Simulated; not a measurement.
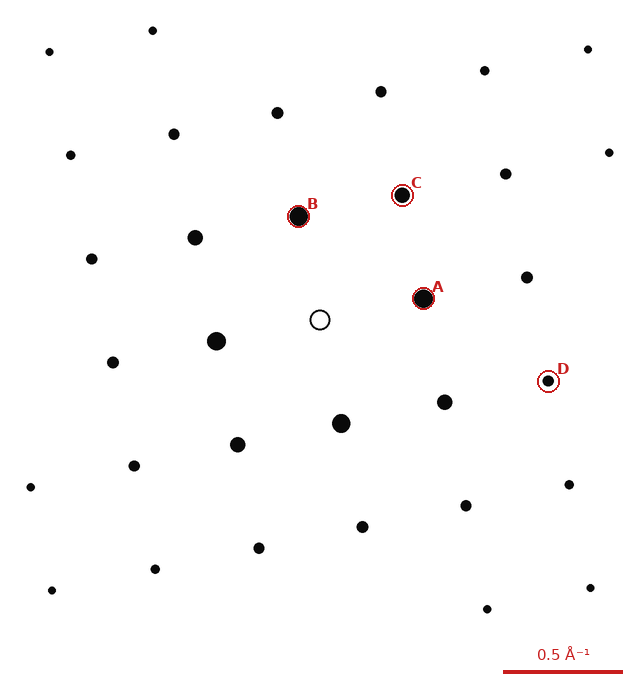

Simulated selected-area electron diffraction pattern (200 kV, kinematic approximation, thin crystal, B = 0.3 Å² for all atoms). The zone axis points towards the electron source and the pattern is seen from the source side.

The sample is Sc, space group Fd-3m (No. 227), a = 6.35 Å. Structure: the input geometry of an electronic-structure calculation (not necessarily at equilibrium); the starting structure was generated, so it need not be a known form of this composition.

```csv
atom,site,symmetry,x,y,z
Sc,8b,-43m,0.2500,0.2500,0.7500
```

Spot A is indexed -2 -2 0 and spot B 2 -2 0.

### Give hkl for C, D.

C = A + B = 0 -4 0 (d = 1.586 Å). D = 2A − B = -6 -2 0 (d = 1.003 Å).

### Give [uvw].

The cross product of A and B is parallel to [001]; every spot obeys hu + kv + lw = 0.

### What are the spacings of A and B and the angle between them?

d(A) = 2.243 Å, d(B) = 2.243 Å, and the angle is 90.0°.

Run time: a run of the calculation behind this (2 atoms in its input) took 35 s of wall time on 2 threads of Arm Neoverse V1, with a peak memory of 0.64 GiB. The host was shared, and the program was a development build.
